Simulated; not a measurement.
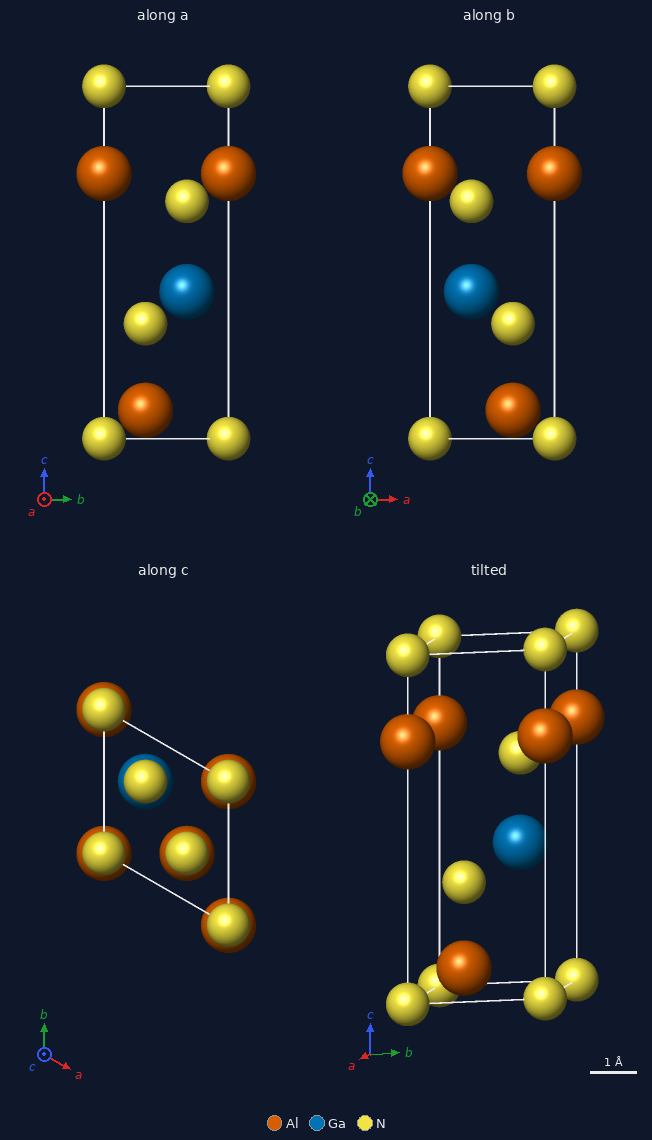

An orthographic spheres-only view of the structure, along the a axis, along the b axis, along the c axis and slightly off an axis. The conventional unit cell is drawn as a box.

Lattice parameters: a = 3.148 Å, b = 3.148 Å, c = 7.711 Å, α = 90.00°, β = 90.00°, γ = 120.00°. Put a along x and b in the xy plane.

> From the views, write a POSCAR file, with free fractional coordinates to two decimals.

```
Al Ga N
1.0
     3.148    0.000    0.000
    -1.574    2.726    0.000
     0.000    0.000    7.711
Al Ga N
2 1 3
Direct
  0.00 0.00 0.75
  0.6667 0.3333 0.08
  0.3333 0.6667 0.42
  0.3333 0.6667 0.67
  0.6667 0.3333 0.33
  0.00 0.00 0.00
```

Origin of the cell: a structure type filled with these elements by a generator (whether the compound takes this form wasn't checked). Earlier steps of the study may have refined or changed the cell and positions. It was run through an electronic-structure code as a DFT input.

Timing: the PBE single point behind this (6 atoms in its input) took 2.3 min on one thread of Arm Neoverse V1, with a peak memory of 0.49 GiB. The host was shared with other jobs. The program was a development build.
